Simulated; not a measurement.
# Band-structure calculation of KCl

KCl (Fm-3m, 2 atoms in the cell), computed with DFT, PBE, plane waves, PAW, no spin polarisation.

The structure was built on a prototype by a generator. The geometry comes from this level: r2SCAN (a point of a series of strains). Figures and captions count atoms from 1; the log counts them from 0 in places.

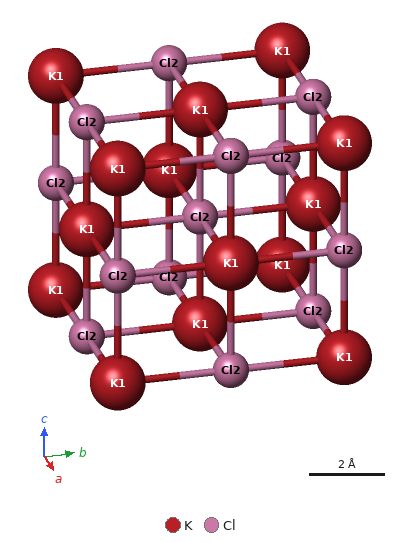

The structure as given in the input (ball-and-stick view of the cell 4 times as large as that of the calculation, set on its symmetry axes, seen at an oblique angle; atoms are numbered from 1 in the order of the input).

## Input
```yaml
crystal:
  lattice:
    - [0.0, 3.1448483095, 3.1448483095]
    - [3.1448483095, 0.0, 3.1448483095]
    - [3.1448483095, 3.1448483095, 0.0]
  atoms:
    - { symbol: K, position: [0.0, 0.0, 0.0] }
    - { symbol: Cl, position: [0.5, 0.5, 0.5] }
kpoints:
  mp_grid: { grid: [8, 8, 8] }
  band_path:
    path:
      - [0.0, 0.0, 0.0]
      - [0.5, 0.0, 0.5]
      - [0.625, 0.25, 0.625]
      - [0.375, 0.375, 0.75]
      - [0.5, 0.5, 0.5]
      - [0.5, 0.25, 0.75]
    npoints: 1
hamiltonian:
  xc: pbe
scf:
  occupations: { method: fermi_dirac, width: 0.02 }
  n_extra_bands: 4
output:
  forces: true
  stress: true
  eigenvalues: true
```

## What the program printed
```
scf.n_extra_bands = 4 over 8 filled bands (N_el = 16.0): the run solves 12 bands
Engine: dft, x86_64-unknown-linux-gnu
Pseudopotentials: kind: paw
Pseudopotential: K, paw, valence charge 9, recommended cutoff 420 eV (normal), K.paw
Pseudopotential: Cl, paw, valence charge 7, recommended cutoff 420 eV (normal), Cl.paw
Functional definition: PBE
  parameter kappa = 0.804
  parameter beta = 0.06672455060314922
  exchange = pbe_x(kappa = kappa, mu = beta*pi^2/3)
  correlation = pbe_c(beta = beta)
Crystal: 2 atoms, lattice volume = 62.206 Å³
Basis set: ecut = 420 eV, 1243 PW (Γ), exchange–correlation on 60×60×60 points (8 copies of the dense FFT grid, shifted against one another)
Bands: 12, of which v1, the nominal top of the filled ones, is band 8 counted from 1 (7 counted from 0)
Symmetry: 48 space group operations
Space group: Fm-3m (ITA 225), of the structure as read, at distance tolerance 4.0e-5 Å
k-points: 29 of 512
Non-local potential: K, projectors of the file, l = 0: 3, l = 1: 2, l = 2: 2
Non-local potential: Cl, projectors of the file, l = 0: 2, l = 1: 2, l = 2: 2
PAW form: soft (Blöchl's): semilocal exchange-correlation on the pseudo side does not see the compensation charge
PAW one-centre angular grid: K, 110 points (default); XC on 64 Gauss nodes
PAW one-centre angular grid: Cl, 110 points (default); XC on 64 Gauss nodes
Initial density: superposition of atomic densities (neutral atoms: chi_scale 0, normalization atom), corrected by the library's trained network
Initial wavefunctions: pseudopotential atomic-orbital guess
Functional: x = pbe(κ = 0.804, μ = 0.2195149727645171), c = pbe(β = 0.06672455060314922)
SCF iter   1: F=—  HF=-2621.219820 eV  |F-HF|=—  |Δ(HF+E_count)|=         —  Δρ=2.17e-4  dr2=1.82e-5  ethr=1.77e-3  ⟨swp⟩=6.3  Hψ=2271  notcnv=0
preconditioner: auto → none  [insulator: Δε(μ)=5.187 eV  Ē_g=15.281 eV  σ=0.020 eV  W_gap=1.00  n_scr=14 (ndim 8)  ℏωp=17.6 eV  f_vac=0.079  D(μ)=0.00/eV (n_scr^D=0)  ε∞_Penn≈2.3]
SCF iter   2: F=—  HF=-2621.219621 eV  |F-HF|=—  |Δ(HF+E_count)|=   1.99e-4  Δρ=2.68e-4  dr2=6.73e-5  ethr=1.14e-7  ⟨swp⟩=3.4  Hψ=1059  notcnv=0
SCF iter   3: F=—  HF=-2621.219605 eV  |F-HF|=—  |Δ(HF+E_count)|=   1.52e-5  Δρ=1.42e-4  dr2=1.76e-5  ethr=1.14e-7  ⟨swp⟩=2.0  Hψ=455  notcnv=0
SCF iter   4: F=—  HF=-2621.219604 eV  |F-HF|=—  |Δ(HF+E_count)|=   1.64e-6  Δρ=3.73e-5  dr2=1.14e-6  ethr=1.10e-7  ⟨swp⟩=2.0  Hψ=551  notcnv=0
SCF iter   5: F=—  HF=-2621.219603 eV  |F-HF|=—  |Δ(HF+E_count)|=   2.29e-7  Δρ=1.61e-5  dr2=2.16e-7  ethr=7.11e-9  ⟨swp⟩=2.0  Hψ=431  notcnv=0
SCF iter   6: F=-2621.219603 eV  HF=-2621.219603 eV  |F-HF|=1.02e-9  |Δ(HF+E_count)|=   7.19e-8  Δρ=1.30e-6  dr2=1.31e-9  ethr=6.25e-10  ⟨swp⟩=4.0  Hψ=1055  notcnv=0
SCF 1 converged in 6 iterations: F = -2621.219603 eV  dr2 = 1.31e-9
  greatest PAW one-centre occupation: 0.987 electrons in one spin orbital (limit 2), on the K atom at site 0 (counted from 0), in its partial waves of l = 0
NSCF: frozen V_eff on 6 k-points
SCF converged after 6 iterations
Free energy (F): -2621.219603 eV
Harris-Foulkes:  -2621.219603 eV  (|F-HF|=1.02e-9)
Internal energy: -2621.219603 eV  (E = F + TS)
E sigma→0 (E₀):  -2621.219603 eV
Fermi energy:    3.478829 eV
--- Per-component energies (eV) ---
  E_band       = -131.353880
  E_kinetic    = 416.311216
  E_local      = -834.571363  (includes V_loc(G=0)·N_el)
  E_nonlocal   = 41.060343
  E_hartree    = 279.884689
  E_xc         = -243.267811
  E_vxc        = -288.149943  (∫ρ·V_xc dr)
  E_paw        = -1441.183463  (= ΣΔE_a)
  E_vpaw       = -25.773402  (= ΣTr[D̂ρ^β])
  E_aug_tail   = 0.000085  (compensation charges beyond the density's cutoff)
  E_ewald      = -839.453300
  E_smearing   = -0.000000  (= −TS)
  E_closure    = 0.000000  (closes the sum)
  Σ components = -2621.219603   (vs F -2621.219603, Δ=0.00e0)
--- Forces (eV/Å), atoms counted from 1 ---
  atom   1  K     -0.00000000     0.00000000    -0.00000000
  atom   2  Cl     0.00000000    -0.00000000     0.00000000
  max |Σ_I F_I| component: 8.48e-30 eV/Å
--- Stress (GPa, compression-positive) ---
        0.785640       0.000000       0.000000
        0.000000       0.785640      -0.000000
        0.000000       0.000000       0.785640
  P = ⅓ Tr σ = 0.7856 GPa (7.856 kbar)
--- Band table (eV; the first three rows and the last of 29) ---
  k-point 0: bands = ["-26.3243", "-11.2550", "-9.7855", "-9.7855", "-9.7855", "0.8638", "0.8638", "0.8638", "6.0582", "9.2279", "9.2279", "9.2279"]
  k-point 1: bands = ["-26.3227", "-11.2857", "-9.7868", "-9.7868", "-9.7470", "0.6736", "0.8130", "0.8130", "6.4329", "9.1125", "9.4224", "9.4224"]
  k-point 2: bands = ["-26.3189", "-11.3542", "-9.7901", "-9.7901", "-9.6592", "0.2763", "0.6948", "0.6948", "7.3157", "9.0215", "9.9744", "9.9744"]
  k-point 28: bands = ["-26.3104", "-11.2514", "-9.8847", "-9.8847", "-9.6962", "0.3759", "0.3910", "0.3910", "8.8943", "8.8943", "10.3089", "10.7236"]
```

## File bands.tsv
```
# k_distance	band_0	band_1	band_2	band_3	band_4	band_5	band_6	band_7	band_8	band_9	band_10	band_11
# fermi_ev = 3.478829
# lock_threshold_ev = 1e-6
# [0, 0, 0] at k_distance = 0.000000
# [0.5, 0, 0.5] at k_distance = 0.998965
# [0.625, 0.25, 0.625] at k_distance = 1.352152
# [0.375, 0.375, 0.75] at k_distance = 1.963891
# [0.5, 0.5, 0.5] at k_distance = 2.575629
# [0.5, 0.25, 0.75] at k_distance = 3.282004
# levels_relative_to = fermi_ev
# free_energy_ev = -2621.219603
# largest_residual_norms_ev = 9.680e-4 7.661e-4 1.963e-4 1.947e-4 9.563e-4 1.283e-3 1.361e-3 1.773e-3 9.210e-4 6.640e-4 5.833e-4 9.784e-4
0.000000	-29.803127	-14.733810	-13.264302	-13.264302	-13.264302	-2.615052	-2.615052	-2.615052	2.579338	5.749057	5.749057	5.749057
0.998965	-29.789324	-14.634222	-13.407008	-13.320297	-13.320297	-3.271848	-2.838255	-2.838255	3.910313	5.730351	7.463037	7.569180
1.352152	-29.789497	-14.734708	-13.382140	-13.302999	-13.209058	-3.177292	-3.164733	-2.904740	4.656145	6.458394	6.694576	7.456676
1.963891	-29.789497	-14.734708	-13.382140	-13.302999	-13.209058	-3.177292	-3.164733	-2.904740	4.656145	6.458394	6.694576	7.456676
2.575629	-29.792406	-14.919785	-13.273587	-13.273587	-13.023450	-3.670260	-2.941493	-2.941493	4.970510	5.993570	7.888234	7.888234
3.282004	-29.789201	-14.730206	-13.363534	-13.363534	-13.175009	-3.102889	-3.087864	-3.087864	5.415457	5.415457	6.830102	7.244740
```

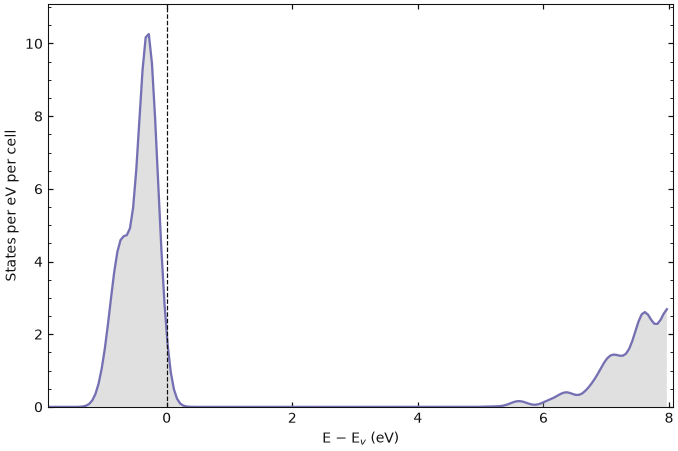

Density of states (the curve is built from the levels of the k mesh with Gaussians 0.3 eV wide, which also blur the band edges), with energies from the valence-band top. There is a gap of 5.19 eV on the k-point mesh. Small ripples come from the finite k-point mesh.

## Key numbers

```csv
quantity,value
outcome,converged
space group (tolerance 0.01 Å),Fm-3m (225)
electrons treated,16
free energy,−2621.2196 eV
Fermi energy,3.479 eV
gap on the k-point mesh,5.19 eV
pressure,0.79 GPa
largest force (length of the vector),under 0.001 eV/Å
hardware,"2 threads of an x86-64 CPU, shared host"
wall time,3.6 s (CPU time 3.8 s)
peak memory,0.32 GiB
```
